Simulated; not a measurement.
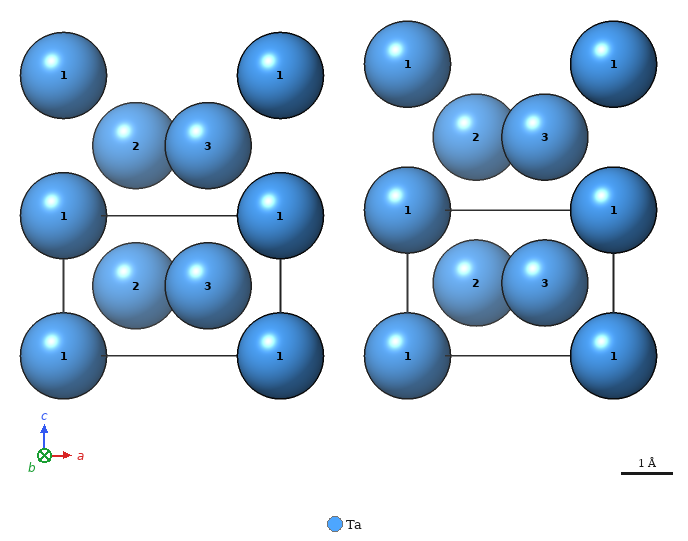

Two geometries of solid Ta (a generated structure, set up in P6/mmm), drawn at one scale. One is the start of a relaxation, the other its converged end. A spheres-only model of the cell of the calculation, repeated 1 × 1 × 2 with one cell outlined, seen along the b axis.

The calculation used DFT, BLYP, plane waves (420 eV) with PAW, scalar-relativistic. Settings: plane-wave cutoff 420 eV; k-point mesh 8 × 8 × 11; occupations fermi dirac; smearing width 0.1 eV; no spin polarisation; cell and atoms relaxed; force threshold 0.01 eV/Å; at most 60 steps.

**Which of the two is the end point?**

The left one is the relaxed one. Phase: omega (AlB2-type). The atoms keep their places relative to the cell (all moves are under 0.005 Å). The drawn cell changes as follows: a = b 4.674 → 4.922 Å (+5.3 %), c 2.865 → 2.754 Å (−3.9 %); the volume changes by +6.6 %. Among the contacts that change: Ta2–Ta3 2.698 → 2.841 Å, Ta1–Ta1 2.865 → 2.754 Å, Ta1–Ta2 3.055 → 3.158 Å. The space group stays P6/mmm (No. 191). After 4 accepted moves (5 points after the start) the energy has fallen by 0.400 eV per cell of the calculation. All forces vanish by symmetry, so only the cell relaxes. The pressure goes from 12.61 to 0.02 GPa. At 1 point the geometry stayed and the basis and grid were re-selected for the new cell (energy shift of 1.8 meV per cell of the calculation at most each time).

The BLYP relaxation behind this (3 atoms in its input) needed 5.5 s (wall time) on 2 threads of Intel Xeon 6975P-C (Granite Rapids). The host was shared, so the time is rough. The program was a development build.
